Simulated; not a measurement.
## Geometry relaxation of Si96C95 (charge −3) (part 4 of 4)

Continued. System: Si96C95 (defect cell, 191 atoms in the cell, total charge −3). Method: DFT, PBEsol, PAW, plane waves; cutoff 420 eV, 1×1×1 k-mesh, Fermi–Dirac smearing of 0.01 eV.

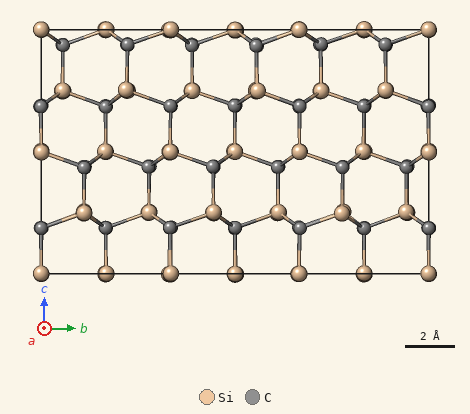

*The starting structure (ball-and-stick view of the cell of the calculation, along the a axis).*

Output, continued:
```
    61     Si      2.9747     0.0001
    62     Si      2.9699     0.0001
    63     Si      2.9700     0.0001
    64     Si      2.9742     0.0001
    65     Si      2.9761     0.0002
    66     Si      2.9738     0.0001
    67     Si      2.9813     0.0001
    68     Si      2.9743     0.0001
    69     Si      2.9759     0.0001
    70     Si      2.9755     0.0001
    71     Si      2.9755     0.0001
    72     Si      2.9592     0.0000
    73     Si      2.9603     0.0000
    74     Si      2.9599     0.0000
    75     Si      2.9591     0.0000
    76     Si      2.9591     0.0000
    77     Si      2.9593     0.0000
    78     Si      2.9592     0.0000
    79     Si      2.9592     0.0000
    80     Si      2.9597     0.0000
    81     Si      2.9580     0.0000
    82     Si      2.9568     0.0000
    83     Si      2.9571     0.0000
    84     Si      2.9578     0.0000
    85     Si      2.9576     0.0000
    86     Si      2.9595     0.0000
    87     Si      2.9587     0.0000
    88     Si      2.9558     0.0000
    89     Si      2.9465     0.0000
    90     Si      2.9562     0.0000
    91     Si      2.9595     0.0000
    92     Si      2.9603     0.0000
    93     Si      2.9597     0.0000
    94     Si      2.9586     0.0000
    95     Si      2.9592     0.0000
    96      C      4.9703     0.0000
    97      C      4.9696     0.0000
    98      C      4.9700     0.0000
    99      C      4.9701     0.0000
   100      C      4.9703     0.0000
   101      C      4.9692     0.0000
   102      C      4.9711     0.0000
   103      C      4.9695     0.0000
   104      C      4.9699     0.0000
   105      C      4.9709     0.0000
   106      C      4.9721     0.0000
   107      C      4.9453     0.0000
   108      C      4.9458     0.0000
   109      C      4.9717     0.0000
   110      C      4.9705     0.0000
   111      C      4.9700     0.0000
   112      C      4.9751     0.0000
   113      C      4.9607     0.0000
   114      C      4.9753     0.0000
   115      C      4.9701     0.0000
   116      C      4.9691     0.0000
   117      C      4.9690     0.0000
   118      C      4.9710     0.0000
   119      C      4.9711     0.0000
   120      C      4.9721     0.0000
   121      C      4.9721     0.0000
   122      C      4.9722     0.0000
   123      C      4.9719     0.0000
   124      C      4.9724     0.0000
   125      C      4.9730     0.0000
   126      C      4.9713     0.0000
   127      C      4.9721     0.0000
   128      C      4.9711     0.0000
   129      C      4.9732     0.0000
   130      C      4.9751     0.0000
   131      C      4.9723     0.0000
   132      C      4.9734     0.0000
   133      C      4.9742     0.0000
   134      C      4.9732     0.0000
   135      C      4.9729     0.0000
   136      C      4.9706     0.0000
   137      C      4.9592     0.0000
   138      C      4.9703     0.0000
   139      C      4.9727     0.0000
   140      C      4.9702     0.0000
   141      C      4.9692     0.0000
   142      C      4.9727     0.0000
   143      C      4.9718     0.0000
   144      C      4.9811     0.0000
   145      C      4.9782     0.0000
   146      C      4.9789     0.0000
   147      C      4.9719     0.0000
   148      C      4.9828     0.0000
   149      C      4.9416     0.0000
   150      C      4.9404     0.0000
   151      C      4.9829     0.0000
   152      C      4.9814     0.0000
   153      C      4.9875     0.0000
   154      C      4.9802     0.0000
   155      C      4.9805     0.0000
   156      C      4.9870     0.0000
   157      C      4.9828     0.0000
   158      C      4.9832     0.0000
   159      C      4.9685     0.0000
   160      C      4.9642     0.0000
   161      C      4.9845     0.0000
   162      C      4.9836     0.0000
   163      C      4.9784     0.0000
   164      C      4.9746     0.0000
   165      C      4.9825     0.0000
   166      C      4.9820     0.0000
   167      C      4.9807     0.0000
   168      C      4.9810     0.0000
   169      C      4.9802     0.0000
   170      C      4.9799     0.0000
   171      C      4.9805     0.0000
   172      C      4.9794     0.0000
   173      C      4.9829     0.0000
   174      C      4.9894     0.0000
   175      C      4.9797     0.0000
   176      C      4.9887    -0.0000
   177      C      4.9820     0.0000
   178      C      4.9813     0.0000
   179      C      4.9817     0.0000
   180      C      4.9822     0.0000
   181      C      4.9895     0.0000
   182      C      4.9892     0.0000
   183      C      4.9822     0.0000
   184      C      4.9807     0.0000
   185      C      4.9813     0.0000
   186      C      4.9861    -0.0000
   187      C      4.9814     0.0000
   188      C      4.9812     0.0000
   189      C      4.9806     0.0000
   190      C      4.9822     0.0000
  spilling = 0.010143 (of n_electrons = 767.000000)
```

This output came from the following input.

The input:
```yaml
crystal:
  lattice:
    - [12.312272, 0.000000, 0.000000]
    - [0.000000, 15.994110, 0.000000]
    - [0.000000, 0.000000, 10.075947]
  atoms:
    - { symbol: Si, position: [0.000187, 0.000698, 0.497600] }
    - { symbol: Si, position: [0.250217, 0.000516, 0.502563] }
    - { symbol: Si, position: [0.121021, 0.166320, 0.501123] }
    - { symbol: Si, position: [0.996911, 0.333254, 0.499192] }
    - { symbol: Si, position: [0.497866, 0.999728, 0.498291] }
    - { symbol: Si, position: [0.375472, 0.166559, 0.499240] }
    - { symbol: Si, position: [0.249310, 0.331255, 0.500216] }
    - { symbol: Si, position: [0.124490, 0.498903, 0.500235] }
    - { symbol: Si, position: [0.999693, 0.666621, 0.498977] }
    - { symbol: Si, position: [0.747139, 0.000162, 0.500958] }
    - { symbol: Si, position: [0.625658, 0.166818, 0.499726] }
    - { symbol: Si, position: [0.499369, 0.331816, 0.497227], spin: 0.25 }
    - { symbol: Si, position: [0.374308, 0.500235, 0.499256], spin: 0.25 }
    - { symbol: Si, position: [0.250364, 0.666639, 0.500857] }
    - { symbol: Si, position: [0.121884, 0.833087, 0.500487] }
    - { symbol: Si, position: [0.875327, 0.165165, 0.501450] }
    - { symbol: Si, position: [0.750910, 0.334594, 0.499220] }
    - { symbol: Si, position: [0.625656, 0.498478, 0.502764], spin: 0.25 }
    - { symbol: Si, position: [0.501434, 0.666655, 0.500091] }
    - { symbol: Si, position: [0.375309, 0.833142, 0.499574] }
    - { symbol: Si, position: [0.874933, 0.500057, 0.499617] }
    - { symbol: Si, position: [0.750885, 0.667328, 0.499122] }
    - { symbol: Si, position: [0.626910, 0.834316, 0.500849] }
    - { symbol: Si, position: [0.876122, 0.830937, 0.501491] }
    - { symbol: Si, position: [0.997631, 0.110970, 0.249088] }
    - { symbol: Si, position: [0.249936, 0.110515, 0.254727] }
    - { symbol: Si, position: [0.124939, 0.278997, 0.253157] }
    - { symbol: Si, position: [0.999283, 0.445168, 0.251984] }
    - { symbol: Si, position: [0.501374, 0.110159, 0.251008] }
    - { symbol: Si, position: [0.378857, 0.277772, 0.251803] }
    - { symbol: Si, position: [0.248163, 0.443616, 0.250170] }
    - { symbol: Si, position: [0.125688, 0.609948, 0.248445] }
    - { symbol: Si, position: [0.001068, 0.776279, 0.246766] }
    - { symbol: Si, position: [0.746597, 0.110122, 0.247298] }
    - { symbol: Si, position: [0.624759, 0.277202, 0.249707] }
    - { symbol: Si, position: [0.499644, 0.444042, 0.249844], spin: 0.25 }
    - { symbol: Si, position: [0.376744, 0.613265, 0.250851] }
    - { symbol: Si, position: [0.249371, 0.778427, 0.249732] }
    - { symbol: Si, position: [0.126372, 0.944377, 0.249331] }
    - { symbol: Si, position: [0.873977, 0.278648, 0.250774] }
    - { symbol: Si, position: [0.748051, 0.445350, 0.248190] }
    - { symbol: Si, position: [0.624562, 0.610437, 0.249400] }
    - { symbol: Si, position: [0.497338, 0.779515, 0.253904] }
    - { symbol: Si, position: [0.372903, 0.943254, 0.250393] }
    - { symbol: Si, position: [0.875764, 0.612786, 0.252078] }
    - { symbol: Si, position: [0.751012, 0.779627, 0.253401] }
    - { symbol: Si, position: [0.625359, 0.944345, 0.252031] }
    - { symbol: Si, position: [0.874550, 0.941863, 0.253017] }
    - { symbol: Si, position: [0.125339, 0.053845, 0.750273] }
    - { symbol: Si, position: [0.998244, 0.218909, 0.753915] }
    - { symbol: Si, position: [0.376073, 0.057290, 0.748638] }
    - { symbol: Si, position: [0.251265, 0.223176, 0.750399] }
    - { symbol: Si, position: [0.122720, 0.388683, 0.749593] }
    - { symbol: Si, position: [0.002284, 0.559093, 0.749343] }
    - { symbol: Si, position: [0.627146, 0.055249, 0.747467] }
    - { symbol: Si, position: [0.499202, 0.222524, 0.750979] }
    - { symbol: Si, position: [0.374542, 0.388919, 0.751219] }
    - { symbol: Si, position: [0.250798, 0.554760, 0.752770] }
    - { symbol: Si, position: [0.125245, 0.721273, 0.748105] }
    - { symbol: Si, position: [0.001261, 0.888764, 0.752193] }
    - { symbol: Si, position: [0.873582, 0.055477, 0.750480] }
    - { symbol: Si, position: [0.750429, 0.221824, 0.749797] }
    - { symbol: Si, position: [0.622206, 0.390230, 0.750146] }
    - { symbol: Si, position: [0.498656, 0.555152, 0.747425] }
    - { symbol: Si, position: [0.374321, 0.721721, 0.750898] }
    - { symbol: Si, position: [0.248389, 0.890067, 0.751940] }
    - { symbol: Si, position: [0.876136, 0.389746, 0.749140] }
    - { symbol: Si, position: [0.751504, 0.555345, 0.748490] }
    - { symbol: Si, position: [0.625810, 0.722976, 0.751149] }
    - { symbol: Si, position: [0.503348, 0.888509, 0.752519] }
    - { symbol: Si, position: [0.873626, 0.722743, 0.748991] }
    - { symbol: Si, position: [0.750240, 0.889002, 0.749563] }
    - { symbol: Si, position: [0.001082, 0.999759, 0.000809] }
    - { symbol: Si, position: [0.248936, 0.999948, 0.000250] }
    - { symbol: Si, position: [0.124841, 0.165993, 0.001182] }
    - { symbol: Si, position: [0.000028, 0.334821, 0.000700] }
    - { symbol: Si, position: [0.501789, 0.999906, 0.000363] }
    - { symbol: Si, position: [0.375810, 0.166314, 0.998104] }
    - { symbol: Si, position: [0.245389, 0.329965, 0.998323] }
    - { symbol: Si, position: [0.124986, 0.500462, 0.996328] }
    - { symbol: Si, position: [0.000887, 0.666089, 0.999505] }
    - { symbol: Si, position: [0.746277, 0.000404, 0.999319] }
    - { symbol: Si, position: [0.625945, 0.165973, 0.998608] }
    - { symbol: Si, position: [0.503530, 0.333957, 0.997649] }
    - { symbol: Si, position: [0.376609, 0.499593, 0.999271] }
    - { symbol: Si, position: [0.248938, 0.663680, 0.999265] }
    - { symbol: Si, position: [0.124714, 0.832611, 0.999421] }
    - { symbol: Si, position: [0.877361, 0.168360, 0.000423] }
    - { symbol: Si, position: [0.748932, 0.333984, 0.999926] }
    - { symbol: Si, position: [0.625589, 0.502849, 0.998143] }
    - { symbol: Si, position: [0.500641, 0.666440, 0.999469] }
    - { symbol: Si, position: [0.376821, 0.834551, 0.998737] }
    - { symbol: Si, position: [0.872569, 0.500535, 0.999209] }
    - { symbol: Si, position: [0.749103, 0.665868, 0.001195] }
    - { symbol: Si, position: [0.624679, 0.833041, 0.997869] }
    - { symbol: Si, position: [0.876154, 0.833683, 0.001840] }
    - { symbol: C, position: [0.001051, 0.000045, 0.186392] }
    - { symbol: C, position: [0.249480, 0.998366, 0.187999] }
    - { symbol: C, position: [0.126058, 0.167721, 0.188960] }
    - { symbol: C, position: [0.000448, 0.332205, 0.189140] }
    - { symbol: C, position: [0.499447, 0.001764, 0.187478] }
    - { symbol: C, position: [0.376246, 0.167151, 0.186500] }
    - { symbol: C, position: [0.250758, 0.331370, 0.188980] }
    - { symbol: C, position: [0.126263, 0.499893, 0.185661] }
    - { symbol: C, position: [0.002566, 0.668145, 0.186815] }
    - { symbol: C, position: [0.749400, 0.000068, 0.185558] }
    - { symbol: C, position: [0.626553, 0.165601, 0.189213] }
    - { symbol: C, position: [0.501646, 0.333427, 0.188662] }
    - { symbol: C, position: [0.377029, 0.499338, 0.188967] }
    - { symbol: C, position: [0.246349, 0.665599, 0.189381] }
    - { symbol: C, position: [0.122356, 0.834074, 0.188238] }
    - { symbol: C, position: [0.877182, 0.166674, 0.187894] }
    - { symbol: C, position: [0.749345, 0.335692, 0.190156] }
    - { symbol: C, position: [0.624011, 0.500669, 0.187019] }
    - { symbol: C, position: [0.501160, 0.667026, 0.186446] }
    - { symbol: C, position: [0.374037, 0.832908, 0.186311] }
    - { symbol: C, position: [0.879236, 0.500781, 0.189088] }
    - { symbol: C, position: [0.752765, 0.664926, 0.190756] }
    - { symbol: C, position: [0.626530, 0.831962, 0.186463] }
    - { symbol: C, position: [0.875542, 0.834099, 0.185542] }
    - { symbol: C, position: [0.997954, 0.999484, 0.684879] }
    - { symbol: C, position: [0.250486, 0.996978, 0.685337] }
    - { symbol: C, position: [0.123056, 0.166102, 0.687741] }
    - { symbol: C, position: [0.998228, 0.333552, 0.687633] }
    - { symbol: C, position: [0.501483, 0.001443, 0.689633] }
    - { symbol: C, position: [0.376256, 0.164999, 0.686587] }
    - { symbol: C, position: [0.250011, 0.334188, 0.685849] }
    - { symbol: C, position: [0.125836, 0.499035, 0.690611] }
    - { symbol: C, position: [0.001994, 0.667615, 0.686361] }
    - { symbol: C, position: [0.749149, 0.999314, 0.688857] }
    - { symbol: C, position: [0.627426, 0.167574, 0.684400] }
    - { symbol: C, position: [0.498937, 0.335074, 0.686950] }
    - { symbol: C, position: [0.373090, 0.500874, 0.687495] }
    - { symbol: C, position: [0.251122, 0.665240, 0.689556] }
    - { symbol: C, position: [0.124759, 0.833161, 0.688475] }
    - { symbol: C, position: [0.874789, 0.166834, 0.683516] }
    - { symbol: C, position: [0.749610, 0.333069, 0.686671] }
    - { symbol: C, position: [0.624068, 0.501919, 0.690292] }
    - { symbol: C, position: [0.501936, 0.665773, 0.688030] }
    - { symbol: C, position: [0.373183, 0.834783, 0.689598] }
    - { symbol: C, position: [0.875825, 0.498948, 0.688677] }
    - { symbol: C, position: [0.750086, 0.665975, 0.683997] }
    - { symbol: C, position: [0.625517, 0.834521, 0.685969] }
    - { symbol: C, position: [0.878681, 0.832365, 0.686498] }
    - { symbol: C, position: [0.000878, 0.110786, 0.434949] }
    - { symbol: C, position: [0.248876, 0.112204, 0.434097] }
    - { symbol: C, position: [0.124619, 0.276920, 0.439642] }
    - { symbol: C, position: [0.999311, 0.443004, 0.439439] }
    - { symbol: C, position: [0.502691, 0.109774, 0.438359] }
    - { symbol: C, position: [0.374156, 0.277945, 0.440670] }
    - { symbol: C, position: [0.251604, 0.445709, 0.439735] }
    - { symbol: C, position: [0.125983, 0.610386, 0.438192] }
    - { symbol: C, position: [0.001412, 0.777675, 0.435975] }
    - { symbol: C, position: [0.750046, 0.112994, 0.438498] }
    - { symbol: C, position: [0.624347, 0.280683, 0.439570] }
    - { symbol: C, position: [0.375690, 0.610214, 0.436589] }
    - { symbol: C, position: [0.248190, 0.778668, 0.438621] }
    - { symbol: C, position: [0.126280, 0.944239, 0.441149] }
    - { symbol: C, position: [0.873019, 0.276687, 0.437798] }
    - { symbol: C, position: [0.751163, 0.444673, 0.435794] }
    - { symbol: C, position: [0.625932, 0.612641, 0.438488] }
    - { symbol: C, position: [0.499643, 0.777333, 0.436895] }
    - { symbol: C, position: [0.374647, 0.945071, 0.438412] }
    - { symbol: C, position: [0.874133, 0.610720, 0.436815] }
    - { symbol: C, position: [0.746879, 0.777555, 0.436972] }
    - { symbol: C, position: [0.623987, 0.945815, 0.440261] }
    - { symbol: C, position: [0.877422, 0.942471, 0.436483] }
    - { symbol: C, position: [0.125499, 0.055746, 0.937262] }
    - { symbol: C, position: [0.998228, 0.223256, 0.938769] }
    - { symbol: C, position: [0.375609, 0.054445, 0.938065] }
    - { symbol: C, position: [0.250887, 0.222679, 0.941129] }
    - { symbol: C, position: [0.125628, 0.390672, 0.937863] }
    - { symbol: C, position: [0.002305, 0.554603, 0.934179] }
    - { symbol: C, position: [0.626400, 0.056063, 0.938518] }
    - { symbol: C, position: [0.499680, 0.221075, 0.938716] }
    - { symbol: C, position: [0.374822, 0.390366, 0.938081] }
    - { symbol: C, position: [0.250904, 0.556016, 0.934559] }
    - { symbol: C, position: [0.125523, 0.721953, 0.937599] }
    - { symbol: C, position: [0.998439, 0.887756, 0.939646] }
    - { symbol: C, position: [0.873809, 0.056623, 0.936086] }
    - { symbol: C, position: [0.750207, 0.223640, 0.936929] }
    - { symbol: C, position: [0.622946, 0.388586, 0.939522] }
    - { symbol: C, position: [0.499246, 0.557276, 0.933665] }
    - { symbol: C, position: [0.375122, 0.722705, 0.937651] }
    - { symbol: C, position: [0.248181, 0.889980, 0.938474] }
    - { symbol: C, position: [0.875967, 0.389036, 0.935054] }
    - { symbol: C, position: [0.751376, 0.554157, 0.940331] }
    - { symbol: C, position: [0.626003, 0.719296, 0.938810] }
    - { symbol: C, position: [0.498746, 0.889284, 0.935894] }
    - { symbol: C, position: [0.873881, 0.722575, 0.941149] }
    - { symbol: C, position: [0.751861, 0.889586, 0.938405] }
  symmetry: { detect: false }
kpoints:
  mp_grid: { grid: [1, 1, 1], shift: [0.25, 0.25, 0.25] }
hamiltonian:
  xc: pbesol
total_charge: -3
magnetization:
  spin_polarized: true
scf:
  occupations: { method: fermi_dirac, width: 0.01 }
relax:
  f_tol: 0.03
  max_steps: 80
  escape_saddle: false
  adjacent_minimum: "off"
output:
  forces: true
  eigenvalues: true
  populations: true
  charged_corrections: { epsilon: 9.7 }
```

Command:
```bash
dft run in.yaml --threads 32 --pin off --max-ram 171000MiB --runs-dir r --events-out ev --progress --plain --backend cuda --devices 0,
```

Results in brief:

- outcome: converged
- electrons treated: 767
- free energy: −83110.6298 eV
- Fermi energy: 11.880 eV
- net moment of the cell: 0.01 μB
- largest force (length of the vector) at the end: 0.011 eV/Å
- hardware: 1 × NVIDIA GB300 Max-Q, 32 threads of Arm Neoverse-V2, 180 GiB of memory available, shared host
- wall time: 67 s (CPU time 2.8 min)
- peak memory: 2.6 GiB

Notes:

The program warns: starting moments were lost or changed. The k-point mesh may be coarse for a cell of this size, so the results may not be converged.
